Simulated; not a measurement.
# 5-layer 2H-MoSSe (2H stacking) in a perpendicular field

Aim: how the 5-layer 2H-MoSSe (2H stacking) screens a field along its normal, and what the field does to its bands. A positive field points along +c.

Calculated with an electronic-structure code; plane-wave DFT, PBE-D3(BJ), built-in PAW.

### 1. Starting point

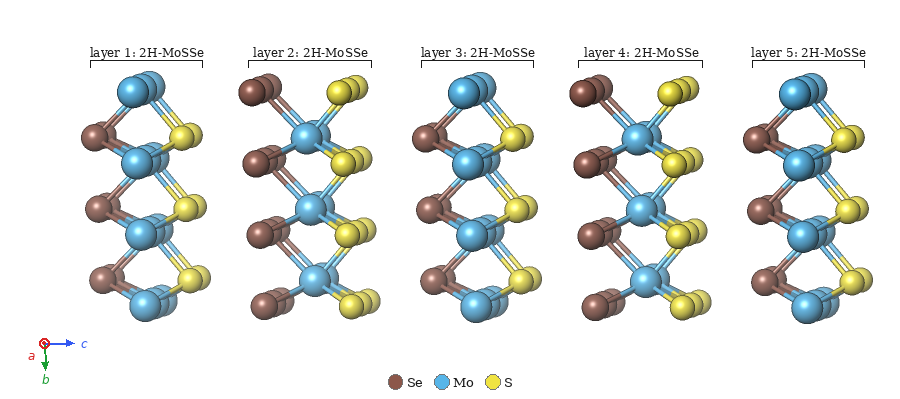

The cell as given, from the side, with the c axis across the page (selenium brown, molybdenum blue, sulfur yellow). 2×3×1 cells are drawn. Bonds to atoms that aren't drawn are left out. Some periodic images of atoms are drawn too.

The cell holds 15 atoms: 5 Se, 5 Mo and 5 S. Its edges and angles: a = 3.250 Å, b = 3.250 Å, c = 89.365 Å, α = 90.0°, β = 90.0°, γ = 120.0°. Regions: layer 1: 2H-MoSSe, 3 atoms (1 Se, 1 Mo and 1 S); layer 2: 2H-MoSSe, 3 atoms (1 Se, 1 Mo and 1 S); layer 3: 2H-MoSSe, 3 atoms (1 Se, 1 Mo and 1 S); layer 4: 2H-MoSSe, 3 atoms (1 Se, 1 Mo and 1 S); layer 5: 2H-MoSSe, 3 atoms (1 Se, 1 Mo and 1 S). Vacuum lies along c.

### 2. Relaxing the slab

The starting cell is a guess, so the in-plane lattice and the atoms are relaxed first, with the slab cut off from its images along the normal.

File input.yaml:

```yaml
crystal:
  lattice:
    - [3.25, 0.0, 0.0]
    - [-1.625, 2.8145825623, 0.0]
    - [0.0, 0.0, 89.3653568904]
  atoms:
    - { symbol: Se, position: [0.3333333333, 0.6666666667, 0.3368195579] }
    - { symbol: Mo, position: [0.0, 0.0, 0.3570558724] }
    - { symbol: S, position: [0.3333333333, 0.6666666667, 0.3747880895] }
    - { symbol: Se, position: [0.0, 0.0, 0.408917646] }
    - { symbol: Mo, position: [0.3333333333, 0.6666666667, 0.4291539605] }
    - { symbol: S, position: [0.0, 0.0, 0.4468861776] }
    - { symbol: Se, position: [0.3333333333, 0.6666666667, 0.4810157342] }
    - { symbol: Mo, position: [0.0, 0.0, 0.5012520487] }
    - { symbol: S, position: [0.3333333333, 0.6666666667, 0.5189842658] }
    - { symbol: Se, position: [0.0, 0.0, 0.5531138224] }
    - { symbol: Mo, position: [0.3333333333, 0.6666666667, 0.5733501368] }
    - { symbol: S, position: [0.0, 0.0, 0.591082354] }
    - { symbol: Se, position: [0.3333333333, 0.6666666667, 0.6252119105] }
    - { symbol: Mo, position: [0.0, 0.0, 0.645448225] }
    - { symbol: S, position: [0.3333333333, 0.6666666667, 0.6631804421] }
  periodic: [true, true, false]
kpoints:
  mp_grid: { grid: [12, 12, 1] }
hamiltonian:
  xc: pbe
  dispersion: d3bj
scf:
  occupations: { method: fermi_dirac, width: 0.05 }
  convergence: { dr2_threshold: 1.0e-09 }
relax:
  f_tol: 0.004
  max_steps: 90
  cell: {}
output:
  write_potential: true
  write_density: true
  volumetric_format: npy
```

Command:

```console
dft run input.yaml --threads 4 --pin off --max-ram 16384MiB --backend cpu --events-out ev --progress --plain --runs-dir out
```

Numbers of over 12 decimals in the logs are rounded to 6 here.

The log of the run:

```text
Warning: relax.cell: scf.convergence.dr2_threshold = 1e-9 eV is looser than the 9.77883419035e-11 eV advised for a relaxation that steers and ends on the stress (1e-10 eV for each atom of the cell: 15, times the square of relax.cell.stress_2d_tol = 0.05 N/m over 39.2 Å (the atoms' height at the walk's start and 5 Å past either face), 1.277e-2 GPa, over a crystal's default 0.05). What an SCF threshold leaves in a stress goes as its square root, and in the free energy as the threshold itself, and one threshold admits the most on a small cell: [figures from the program's tests cut] Set scf.convergence.dr2_threshold to 9.77883419035e-11 eV or tighter. [rest of the remark cut]
Engine: dft, aarch64-unknown-linux-gnu
Pseudopotentials: kind: paw
Pseudopotential: Se, paw, valence charge 16, recommended cutoff 420 eV (normal), Se.paw
Pseudopotential: Mo, paw, valence charge 14, recommended cutoff 420 eV (normal), Mo.paw
Pseudopotential: S, paw, valence charge 6, recommended cutoff 420 eV (normal), S.paw
Functional definition: PBE
  parameter kappa = 0.804
  parameter beta = 0.066725
  exchange = pbe_x(kappa = kappa, mu = beta*pi^2/3)
  correlation = pbe_c(beta = beta)
Crystal: 15 atoms, lattice volume = 817.460 Å³
Basis set: ecut = 420 eV, 16295 PW (Γ), exchange–correlation on 48×48×1200 points (8 copies of the dense FFT grid, shifted against one another)
Bands: 108, of which v1, the nominal top of the filled ones, is band 90 counted from 1 (89 counted from 0)
Symmetry: 6 space group operations
Space group: P3m1 (ITA 156), of the structure as read, at distance tolerance 9.4e-5 Å
k-points: 19 of 144 (time reversal used)
Non-local potential: Se, projectors of the file, l = 0: 2, l = 1: 2, l = 2: 3, l = 3: 1
Non-local potential: Mo, projectors of the file, l = 0: 3, l = 1: 2, l = 2: 2, l = 3: 1
Non-local potential: S, projectors of the file, l = 0: 2, l = 1: 2, l = 2: 2
PAW form: soft (Blöchl's): semilocal exchange-correlation on the pseudo side does not see the compensation charge
PAW one-centre angular grid: Se, 590 points (default); XC on 64 Gauss nodes
PAW one-centre angular grid: Mo, 590 points (default); XC on 64 Gauss nodes
PAW one-centre angular grid: S, 110 points (default); XC on 64 Gauss nodes
Initial density: superposition of atomic densities (neutral atoms: chi_scale 0, normalization atom), corrected by the library's trained network
Initial wavefunctions: pseudopotential atomic-orbital guess
Functional: x = pbe(κ = 0.804, μ = 0.219515), c = pbe(β = 0.066725)
SCF iter   1: F=—  HF=-56652.957679 eV  |F-HF|=—  |Δ(HF+E_count)|=         —  Δρ=3.81e-3  dr2=2.05e0  ethr=1.77e-3  ⟨swp⟩=10.2  Hψ=11149  notcnv=0  defer=6
preconditioner: auto → LDOS  [metal: Δε(μ)=0.047 eV  Ē_g=7.405 eV  σ=0.050 eV  W_gap=0.23  n_scr=60 (ndim 8)  ℏωp=12.3 eV  f_vac=0.635  D(μ)=2.08/eV (n_scr^D=18)  β→1.0]
SCF iter   2: F=—  HF=-56653.207143 eV  |F-HF|=—  |Δ(HF+E_count)|=   2.49e-1  Δρ=7.43e-3  dr2=2.58e0  ethr=1.14e-3  ⟨swp⟩=3.4  Hψ=3332  notcnv=0  defer=118
SCF iter   3: F=—  HF=-56653.035352 eV  |F-HF|=—  |Δ(HF+E_count)|=   1.72e-1  Δρ=4.50e-3  dr2=8.91e-1  ethr=1.14e-3  ⟨swp⟩=2.6  Hψ=2493  notcnv=0  defer=118
SCF iter   4: F=—  HF=-56652.969448 eV  |F-HF|=—  |Δ(HF+E_count)|=   6.59e-2  Δρ=2.18e-3  dr2=3.91e-1  ethr=4.95e-4  ⟨swp⟩=4.2  Hψ=3694  notcnv=0  defer=122
SCF iter   5: F=—  HF=-56652.945687 eV  |F-HF|=—  |Δ(HF+E_count)|=   2.38e-2  Δρ=8.33e-4  dr2=6.47e-2  ethr=2.17e-4  ⟨swp⟩=3.2  Hψ=3185  notcnv=0  defer=116
SCF iter   6: F=—  HF=-56652.943203 eV  |F-HF|=—  |Δ(HF+E_count)|=   2.48e-3  Δρ=4.69e-4  dr2=1.27e-2  ethr=3.60e-5  ⟨swp⟩=2.9  Hψ=3124  notcnv=0  defer=116
SCF iter   7: F=—  HF=-56652.942687 eV  |F-HF|=—  |Δ(HF+E_count)|=   5.15e-4  Δρ=1.95e-4  dr2=1.69e-3  ethr=7.08e-6  ⟨swp⟩=2.7  Hψ=2557  notcnv=0  defer=116
SCF iter   8: F=—  HF=-56652.942749 eV  |F-HF|=—  |Δ(HF+E_count)|=   6.19e-5  Δρ=1.40e-4  dr2=5.86e-4  ethr=9.39e-7  ⟨swp⟩=3.0  Hψ=3280  notcnv=0  defer=116
SCF iter   9: F=—  HF=-56652.942699 eV  |F-HF|=—  |Δ(HF+E_count)|=   5.03e-5  Δρ=8.37e-5  dr2=9.47e-5  ethr=3.26e-7  ⟨swp⟩=2.8  Hψ=3069  notcnv=0  defer=116
SCF iter  10: F=—  HF=-56652.942660 eV  |F-HF|=—  |Δ(HF+E_count)|=   3.89e-5  Δρ=4.92e-5  dr2=3.86e-5  ethr=5.26e-8  ⟨swp⟩=3.0  Hψ=3204  notcnv=0  defer=116
SCF iter  11: F=—  HF=-56652.942671 eV  |F-HF|=—  |Δ(HF+E_count)|=   1.08e-5  Δρ=2.77e-5  dr2=1.76e-5  ethr=2.14e-8  ⟨swp⟩=2.7  Hψ=2791  notcnv=0  defer=116
SCF iter  12: F=—  HF=-56652.942668 eV  |F-HF|=—  |Δ(HF+E_count)|=   2.51e-6  Δρ=1.21e-5  dr2=1.40e-6  ethr=9.76e-9  ⟨swp⟩=3.1  Hψ=3142  notcnv=0  defer=116
SCF iter  13: F=—  HF=-56652.942359 eV  |F-HF|=—  |Δ(HF+E_count)|=   3.09e-4  Δρ=5.85e-6  dr2=6.51e-7  ethr=7.77e-10  ⟨swp⟩=3.2  Hψ=3726  notcnv=0  defer=117
SCF iter  14: F=—  HF=-56652.942360 eV  |F-HF|=—  |Δ(HF+E_count)|=   1.54e-7  Δρ=2.95e-6  dr2=3.15e-7  ethr=3.62e-10  ⟨swp⟩=2.8  Hψ=3106  notcnv=0  defer=117
SCF iter  15: F=—  HF=-56652.942360 eV  |F-HF|=—  |Δ(HF+E_count)|=   7.09e-8  Δρ=1.27e-6  dr2=5.98e-8  ethr=1.75e-10  ⟨swp⟩=2.9  Hψ=3451  notcnv=0  defer=117
SCF iter  16: F=—  HF=-56652.942360 eV  |F-HF|=—  |Δ(HF+E_count)|=   1.61e-9  Δρ=9.09e-7  dr2=2.96e-8  ethr=3.32e-11  ⟨swp⟩=3.0  Hψ=3258  notcnv=0  defer=117
SCF iter  17: F=—  HF=-56652.942360 eV  |F-HF|=—  |Δ(HF+E_count)|=   1.16e-9  Δρ=7.16e-7  dr2=8.21e-9  ethr=1.64e-11  ⟨swp⟩=3.1  Hψ=2975  notcnv=0  defer=117
SCF iter  18: F=—  HF=-56652.942360 eV  |F-HF|=—  |Δ(HF+E_count)|=   7.09e-9  Δρ=3.99e-7  dr2=3.27e-9  ethr=4.56e-12  ⟨swp⟩=3.3  Hψ=3298  notcnv=0  defer=117
SCF iter  19: F=-56652.942360 eV  HF=-56652.942360 eV  |F-HF|=1.63e-9  |Δ(HF+E_count)|=   1.10e-9  Δρ=2.05e-7  dr2=3.46e-10  ethr=1.00e-12  ⟨swp⟩=9.5  Hψ=15301  notcnv=0
SCF 1 converged in 19 iterations: F = -56652.942360 eV  dr2 = 3.46e-10
  greatest PAW one-centre occupation: 1.000 electrons in one spin orbital (limit 2), on the Se atom at site 6 (counted from 0), in its partial waves of l = 2
relax step   1: F+E_penalty+E_count = -56652.94235967 eV  Δ(F+E_penalty+E_count) = +0.000e0 eV  max|allowed force component| = 1.513e0 eV/Å  Δτ_max = 0.0000 Å  P = -21.361 N/m  Ω = 817.460 Å³  fix = [c, alpha, beta]  reactions: c +0.000 N/m  (19 SCF iters, accepted)
Crystal: 15 atoms, lattice volume = 799.655 Å³
Basis set: ecut = 420 eV, 15887 PW (Γ), exchange–correlation on 48×48×1200 points (8 copies of the dense FFT grid, shifted against one another)
Initial density: handed on by an earlier stage of this run
Initial wavefunctions: those handed on with the density
[...]
relax step  10: F+E_penalty+E_count = -56653.65937577 eV  Δ(F+E_penalty+E_count) = +1.490e-4 eV  max|allowed force component| = 8.159e-3 eV/Å  Δτ_max = 0.0100 Å  P = -0.005 N/m  Ω = 799.079 Å³  energy of the carried Pulay correction = +7.409e-4 eV  fix = [c, alpha, beta]  (12 SCF iters, rejected (line search))
relax step  11: F+E_penalty+E_count = -56653.65954062 eV  Δ(F+E_penalty+E_count) = -1.585e-5 eV  max|allowed force component| = 9.200e-4 eV/Å  Δτ_max = 0.0049 Å  P = +0.016 N/m  Ω = 799.009 Å³  energy of the carried Pulay correction = +7.438e-4 eV  fix = [c, alpha, beta]  reactions: c +0.000 N/m  (12 SCF iters, accepted)
Initial wavefunctions: pseudopotential atomic-orbital guess (no wavefunctions were taken with the density)
iter 1 solved again at ethr=4.37e-7 eV; its pass at ethr=3.10e-3 eV (dr2=7.87e-4 eV) is discarded
SCF iter   1: F=—  HF=-56653.659068 eV  |F-HF|=—  |Δ(HF+E_count)|=         —  Δρ=1.89e-5  dr2=4.56e-7  ethr=4.37e-7  ⟨swp⟩=6.1  Hψ=20190  notcnv=0
eigensolver tolerance schedule: the retry pair's looser diagonalisation over-reported the residual by 1725.17 of it (diagonalisation noise at 0.32 of the residual, at the tolerance the schedule requests for it); recorded, not acted on — ethr = c·dr2/N_el stays at c = 1.0e-1
preconditioner: auto → LDOS  [insulator: Δε(μ)=0.149 eV  Ē_g=7.809 eV  σ=0.050 eV  W_gap=0.62  n_scr=60 (ndim 8)  ℏωp=12.5 eV  f_vac=0.648  D(μ)=0.67/eV (n_scr^D=10)  ε∞_Penn≈3.5  β→1.0]
SCF iter   2: F=—  HF=-56653.658732 eV  |F-HF|=—  |Δ(HF+E_count)|=   3.36e-4  Δρ=4.36e-6  dr2=3.30e-7  ethr=2.53e-10  ⟨swp⟩=5.2  Hψ=7004  notcnv=0
SCF iter   3: F=—  HF=-56653.658732 eV  |F-HF|=—  |Δ(HF+E_count)|=   3.37e-8  Δρ=4.97e-6  dr2=1.32e-6  ethr=1.83e-10  ⟨swp⟩=3.1  Hψ=4298  notcnv=0  recentre
SCF iter   4: F=—  HF=-56653.658732 eV  |F-HF|=—  |Δ(HF+E_count)|=   8.00e-8  Δρ=3.09e-6  dr2=6.02e-7  ethr=1.83e-10  ⟨swp⟩=3.2  Hψ=4414  notcnv=0
SCF iter   5: F=—  HF=-56653.658732 eV  |F-HF|=—  |Δ(HF+E_count)|=   5.48e-8  Δρ=1.33e-6  dr2=5.10e-8  ethr=1.83e-10  ⟨swp⟩=2.3  Hψ=2551  notcnv=0
SCF iter   6: F=—  HF=-56653.658732 eV  |F-HF|=—  |Δ(HF+E_count)|=   6.30e-9  Δρ=5.71e-7  dr2=3.06e-9  ethr=2.83e-11  ⟨swp⟩=3.0  Hψ=3147  notcnv=0
SCF iter   7: F=-56653.658732 eV  HF=-56653.658732 eV  |F-HF|=4.13e-9  |Δ(HF+E_count)|=   3.38e-9  Δρ=3.20e-7  dr2=5.52e-10  ethr=1.00e-12  ⟨swp⟩=12.9  Hψ=18618  notcnv=0
SCF 12 converged in 7 iterations: F = -56653.658732 eV  dr2 = 5.52e-10
relax step  12: F+E_penalty+E_count = -56653.65873194 eV  Δ(F+E_penalty+E_count) = +8.087e-4 eV  max|allowed force component| = 8.702e-4 eV/Å  Δτ_max = 0.0000 Å  P = +0.023 N/m  Ω = 799.009 Å³  fix = [c, alpha, beta]  reactions: c +0.000 N/m  stress off target by 2.27e-2 N/m on what of the cell is left free  SCF on the basis re-selected at this cell (its energy is not comparable with the rows above)  (7 SCF iters)
basis re-selected at this cell: Δ(F+E_penalty+E_count) = +8.087e-4 eV, ΔP = +0.007 N/m vs the last step (what re-selecting the basis moved, of the pressure what is left beyond the Pulay correction that the steps carried, after the strain that the cell walked since its last selection, with what the two solves' SCF thresholds leave and, on support functions, any second-order correction that the steps lacked; it is no m [...]
WARN: The output density's exchange-correlation potential varies sharply where the density is thin. Do not read a vacuum level from v_tot or v_xc, or from such a field of the output density. On a cell that repeats whose density bears no net charge and no dipole along the vacuum's axis use v_es (v_loc + v_h of the components); under efield.dipole_correction with no amplitude use v_es + v_field, which holds any externa [...]
SCF converged after 7 iterations
Free energy (F): -56653.658732 eV
Harris-Foulkes:  -56653.658732 eV  (|F-HF|=4.13e-9)
Internal energy: -56653.652448 eV  (E = F + TS)
E sigma→0 (E₀):  -56653.655590 eV
Entropy (-TS):   -0.006284 eV (-0.419 meV/atom)
Fermi energy:    -4.755579 eV
--- Per-component energies (eV) ---
  E_band       = -5490.432641
  E_kinetic    = 3343.244555
  E_local      = -3992213.878379  (includes V_loc(G=0)·N_el)
  E_nonlocal   = -2121.929501
  E_hartree    = 1993616.769798
  E_xc         = -1930.498163
  E_vxc        = -2082.088907  (∫ρ·V_xc dr)
  E_paw        = -28564.075642  (= ΣΔE_a)
  E_vpaw       = 350.675947  (= ΣTr[D̂ρ^β])
  E_aug_tail   = -0.002790  (compensation charges beyond the density's cutoff)
  E_ewald      = 1971223.216183
  E_disp       = -6.498509  (pairwise vdW)
  E_smearing   = -0.006284  (= −TS)
  E_closure    = -0.000000  (closes the sum)
  Σ components = -56653.658732   (vs F -56653.658732, Δ=0.00e0)
--- Forces (eV/Å), atoms counted from 1 ---
  atom   1  Se     0.00000000    -0.00000000     0.00008048
  atom   2  Mo    -0.00000000     0.00000000     0.00000633
  atom   3  S     -0.00000000    -0.00000000     0.00013720
  atom   4  Se     0.00000000     0.00000000     0.00016941
  atom   5  Mo     0.00000000     0.00000000    -0.00002676
  atom   6  S      0.00000000     0.00000000     0.00000819
  atom   7  Se     0.00000000    -0.00000000     0.00044377
  atom   8  Mo    -0.00000000    -0.00000000    -0.00013648
  atom   9  S      0.00000000    -0.00000000    -0.00057414
  atom  10  Se     0.00000000     0.00000000     0.00049984
  atom  11  Mo     0.00000000     0.00000000    -0.00007654
  atom  12  S      0.00000000     0.00000000    -0.00087030
  atom  13  Se     0.00000000     0.00000000     0.00069251
  atom  14  Mo     0.00000000     0.00000000    -0.00015051
  atom  15  S      0.00000000    -0.00000000    -0.00020393
  max |Σ_I F_I| component: 9.44e-7 eV/Å
--- 2D stress c σ (N/m, compression-positive) ---
        0.022706      -0.000000      -0.000000
       -0.000000       0.022706      -0.000000
       -0.000000      -0.000000       0.000000
  P = ½ c Tr σ = 0.0227 N/m
--- Band table (eV; the first three rows and the last of 19) ---
  k-point 0: bands = [... 86 lower, -5.5623, -5.3505, -5.0911, -4.6967, -3.4429, -3.4429, -3.1002, -3.1002, ... 14 higher]
  k-point 1: bands = [... 86 lower, -5.6168, -5.3835, -5.2015, -4.8458, -3.5900, -3.4481, -3.3799, -3.2227, ... 14 higher]
  k-point 2: bands = [... 86 lower, -6.0258, -5.7523, -5.4991, -5.2299, -4.1388, -3.7823, -3.6192, -3.5071, ... 14 higher]
  k-point 18: bands = [... 86 lower, -5.9693, -5.6828, -5.3986, -4.9576, -4.6124, -4.2640, -3.9791, -3.7255, ... 14 higher]
  the weakly bound empty levels are not read free of the cell's end (no_gap_told)
--- Relaxed structure (11 steps of the walk, 8 accepted, 1 SCFs on fresh bases) ---
  F+E_penalty+E_count = -56653.65873194 eV   max|allowed force component| = 8.702e-4 eV/Å   (the final SCF, on the basis selected at the relaxed cell)
  cell:  # Å, volume = 799.0085 Å³
    - [3.213112, 0, 0]
    - [-1.606556, 2.782636, 0]
    - [0, 0, 89.3653568904]
  atoms:
    - { symbol: Se, position: [0.333333, 0.666667, 0.343133] }
    - { symbol: Mo, position: [0, -2.0395208157718868e-17, 0.362289] }
    - { symbol: S, position: [0.333333, 0.666667, 0.379437] }
    - { symbol: Se, position: [0, -2.0395208157718868e-17, 0.412601] }
    - { symbol: Mo, position: [0.333333, 0.666667, 0.431737] }
    - { symbol: S, position: [0, -2.0395208157718868e-17, 0.448865] }
    - { symbol: Se, position: [0.333333, 0.666667, 0.481996] }
    - { symbol: Mo, position: [0, -2.0395208157718868e-17, 0.501128] }
    - { symbol: S, position: [0.333333, 0.666667, 0.518255] }
    - { symbol: Se, position: [0, -2.0395208157718868e-17, 0.551378] }
    - { symbol: Mo, position: [0.333333, 0.666667, 0.570513] }
    - { symbol: S, position: [0, -2.039520815771887e-17, 0.587627] }
    - { symbol: Se, position: [0.333333, 0.666667, 0.620634] }
    - { symbol: Mo, position: [0, -2.0395208157718868e-17, 0.639754] }
    - { symbol: S, position: [0.333333, 0.666667, 0.656914] }
```

Run time: 20 min. Hardware: 4 threads of Arm Neoverse V1, shared host; peak memory 2.7 GiB.

The steps of the relaxation:

| step | energy less that of the first step (eV) | largest force component (eV/Å) | volume (Å³) |
| --- | --- | --- | --- |
| 1 | 0.0000 | 1.5128 | 817.46 |
| 2 | 0.0675 | 2.3425 | 799.66 |
| 3 | -0.6478 | 0.3128 | 795.30 |
| 4 | -0.6758 | 0.1118 | 802.02 |
| 5 | -0.7008 | 0.0341 | 798.91 |
| 6 | -0.7146 | 0.0638 | 797.93 |
| 7 | -0.7020 | 0.0969 | 799.08 |
| 8 | -0.7170 | 0.0062 | 798.96 |
| 9 | -0.7172 | 0.0038 | 799.11 |
| 10 | -0.7170 | 0.0082 | 799.08 |
| 11 | -0.7172 | 0.0009 | 799.01 |
| 12* | -0.7164 | 0.0009 | 799.01 |

Relaxation steps marked * repeat the geometry before them on a plane-wave basis chosen anew for their cell, so energy and pressure can jump there. Relaxation steps 2, 7, 10 were tried and not accepted.

The run keeps the 6 symmetry operations that it works with, so distortions that break them were not tested.

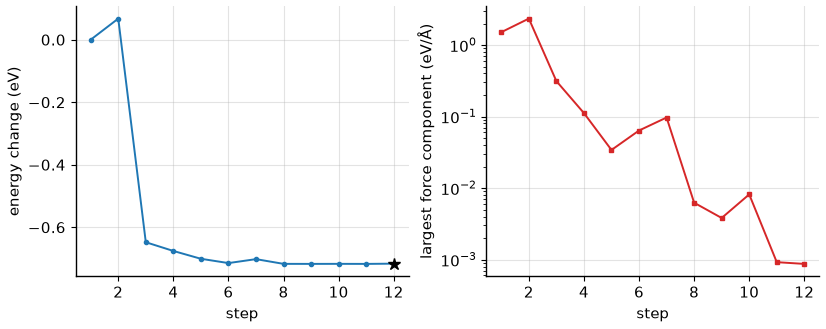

Energy and largest force along the relaxation. Stars mark steps on a basis chosen anew.

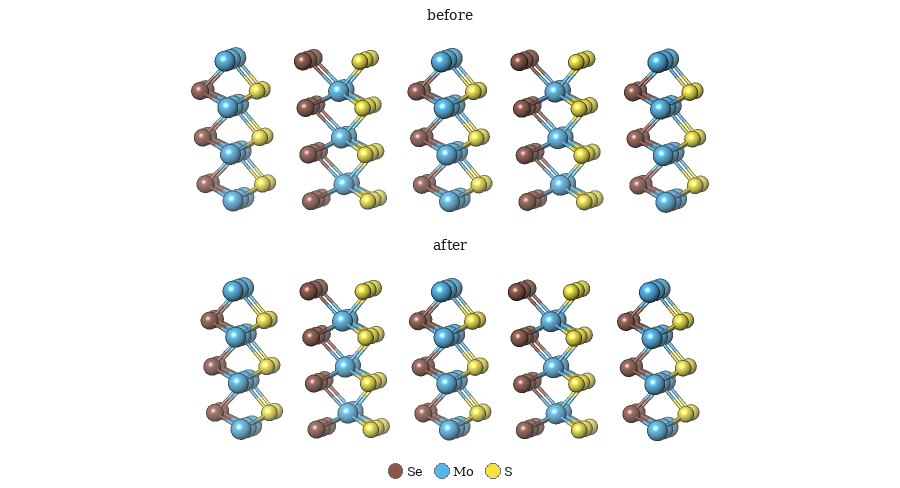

Before and after, at one scale. Bonds to atoms that aren't drawn are left out.

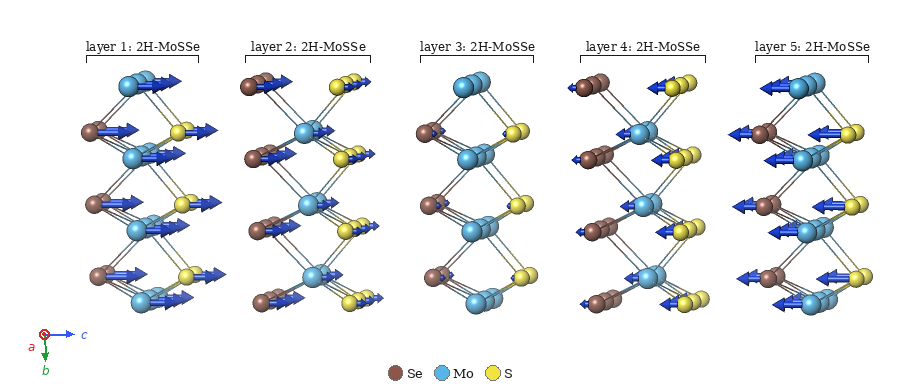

Displacements in the relaxation, exaggerated, measured against the changing cell; the longest in the cell stands for 0.56 Å. Bonds to atoms that aren't drawn are left out. 2×3×1 cells are drawn. Some periodic images of atoms are drawn too.

| cell as run | before | after | change |
| --- | --- | --- | --- |
| a (Å) | 3.250 | 3.213 | -1.1 % |
| b (Å) | 3.250 | 3.213 | -1.1 % |

The atoms that moved most (Å, along periodic axes as changes of fractional coordinates times the final cell, across vacuum about the mean position):

| atom | dx | dy | dz | length |
| --- | --- | --- | --- | --- |
| Se1 | 0.000 | 0.000 | 0.564 | 0.564 |
| S15 | 0.000 | 0.000 | -0.560 | 0.560 |
| Mo14 | 0.000 | 0.000 | -0.509 | 0.509 |
| Mo2 | 0.000 | 0.000 | 0.468 | 0.468 |
| S3 | 0.000 | 0.000 | 0.415 | 0.415 |
| Se13 | 0.000 | 0.000 | -0.409 | 0.409 |
| Se4 | 0.000 | 0.000 | 0.329 | 0.329 |
| S12 | 0.000 | 0.000 | -0.309 | 0.309 |

Numbers from this step:

```yaml
energy_at_zero_smearing: -56653.6556 eV
```

The lattice constant a goes from 3.250 to 3.213 Å.

[end of part 1 of 3]

[Logs are printed without paths, hosts, clocks, repeated set-up lines and the standing remarks that a program may print on its own settings, such as how far it seeks lower states.]

[Hosts, paths, dates, database ids (printed as entryN), source tags and the programs' standing remarks are cut or masked in the printed files.]

[Maps of the electrostatic potential energy from the program leave out the sawtooth potential of an applied field or a dipole correction, so their vacuum need not be flat; planar profiles and work functions include it.]
